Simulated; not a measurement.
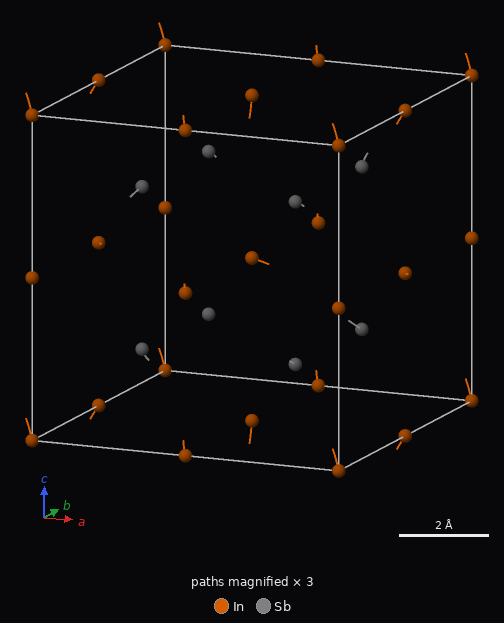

First-principles dynamics of a 16-atom cell of InSb (built on the CsCl type), 60 fs long. Lines trace each atom's path, in the colour of its element; spheres stand at the starting positions. The excursions are magnified 3 times. Seen slightly off an axis in the simulation cell.

These are results of an electronic-structure code, DFT, PBEsol, plane waves, PAW, not measurements. Set-up: plane-wave cutoff 420 eV; k-point mesh 2 × 2 × 2; Fermi-Dirac smearing 0.026 eV; constant energy (NVE); velocities drawn for 300 K; time step 2 fs.

Input file:
```yaml
crystal:
  lattice:
    - [7.5379524539, 0.0, 0.0]
    - [0.0, 7.5379524539, 0.0]
    - [0.0, 0.0, 7.5379524539]
  atoms:
    - { symbol: In, position: [0.0, 0.0, 0.0] }
    - { symbol: Sb, position: [0.25, 0.25, 0.25] }
    - { symbol: In, position: [0.0, 0.0, 0.5] }
    - { symbol: Sb, position: [0.25, 0.25, 0.75] }
    - { symbol: In, position: [0.0, 0.5, 0.0] }
    - { symbol: Sb, position: [0.25, 0.75, 0.25] }
    - { symbol: In, position: [0.0, 0.5, 0.5] }
    - { symbol: Sb, position: [0.25, 0.75, 0.75] }
    - { symbol: In, position: [0.5, 0.0, 0.0] }
    - { symbol: Sb, position: [0.75, 0.25, 0.25] }
    - { symbol: In, position: [0.5, 0.0, 0.5] }
    - { symbol: Sb, position: [0.75, 0.25, 0.75] }
    - { symbol: In, position: [0.5, 0.5, 0.0] }
    - { symbol: Sb, position: [0.75, 0.75, 0.25] }
    - { symbol: In, position: [0.5, 0.5, 0.5] }
    - { symbol: Sb, position: [0.75, 0.75, 0.75] }
kpoints:
  mp_grid: { grid: [2, 2, 2] }
hamiltonian:
  xc: pbesol
scf:
  occupations: { method: fermi_dirac, width: 0.026 }
md:
  ensemble: nve
  temperature: 300
  timestep: 2.0
  n_steps: 30
  initial_velocities: maxwell_boltzmann
  seed: 9203
```

Run as
```bash
dft run input.yaml --threads 4 --pin off --max-ram 3686MiB --backend cpu --events-out ev --progress --plain --runs-dir out
```

> What do the traces tell about the motion?

Root-mean-square distances from the starting positions over the second half, with the common drift of all atoms taken out: Sb 0.11 Å, In 0.10 Å. The run lasts only 60 fs, too short to tell vibration from diffusion. Over the second half the temperature averages 246 K (spread ±19 K). The potential energy in the second half lies on average 6.5 meV per atom above the first frame.

Limits of the set-up: the k-point mesh may be coarse for a cell with partly filled bands.

Cost: 3.8 min on 4 threads of Intel(R) Xeon(R) Processor @ 2.50GHz (Skylake/Cascade Lake) (shared host), peak memory 1.9 GiB.
